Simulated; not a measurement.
The input:

```
crystal:
  lattice:
    - [1.6771431276, 0.9682990362, 5.5235296955]
    - [-1.6771431276, 0.9682990362, 5.5235296955]
    - [0.0, -1.9365980723, 5.5235296955]
  atoms:
    - { symbol: Ga, position: [0.9989676313, -0.0010323687, -0.0010323687] }
    - { symbol: In, position: [0.499471809, 0.499471809, 0.499471809] }
    - { symbol: "N", position: [0.3684123772, 0.3684123772, 0.3684123772] }
    - { symbol: "N", position: [0.8831481825, 0.8831481825, 0.8831481825] }
kpoints:
  mp_grid: { grid: [8, 8, 8] }
  band_path:
    path:
      - [[0.0, 0.0, 0.0], [-0.5, -0.5, -0.5], [-0.5, -0.1871544208001, -0.8128455791999]]
      - [[-0.1871544208001, 0.1871544208001, -0.5], [6.986367636938e-17, -1.421733023949e-16, -0.5], [0.0, 0.0, 0.0], [5.707644736892e-17, 0.3435772104, -0.3435772104]]
      - [[-0.3435772104, -1.429886189469e-16, -0.6564227896], [-0.5, -9.418892941555e-17, -0.5], [0.0, 0.0, 0.0]]
    npoints: 10
hamiltonian:
  xc: pbe
scf:
  occupations: { method: fermi_dirac, width: 0.02 }
  n_extra_bands: 5
output:
  forces: true
  stress: true
  eigenvalues: true
```

Run as:
```bash
dft run input.yaml --threads 2 --pin off --max-ram 2211MiB --backend cpu --events-out ev --progress --plain --runs-dir out
```

What will the band structure look like? The path is Γ–T–H2|H0–L–Γ–S0|S2–F–Γ.

A semiconductor. The gap along this path is 0.23 eV and direct: both edges lie at Γ. Two bands meet at the valence-band top at Γ: it is doubly degenerate (spin aside). The direct gaps are 3.72 eV at F, 2.72 eV at T and 0.23 eV at Γ.

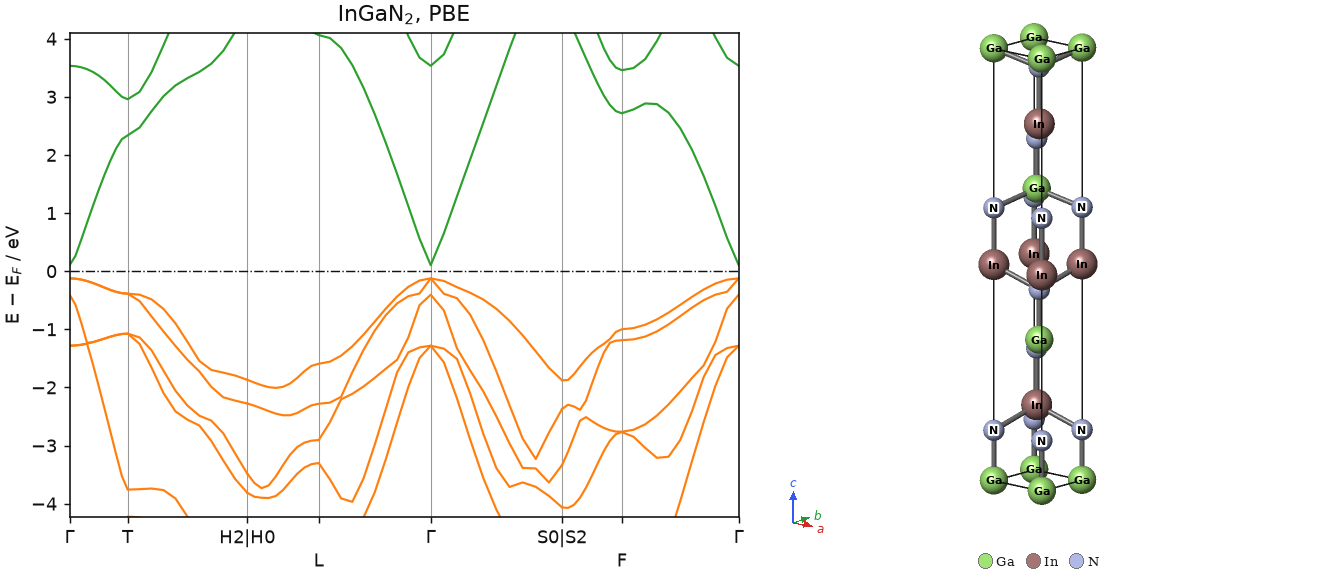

Band structure, beside the structure. Energies are counted from the Fermi level.

Cost: the PBE band structure behind this (4 atoms in its input) needed 4.6 s (wall time) on 2 threads of AMD EPYC 7R43 (Zen 3), with a peak memory of 0.45 GiB. The host was shared, so the time is rough. The program was a development build.
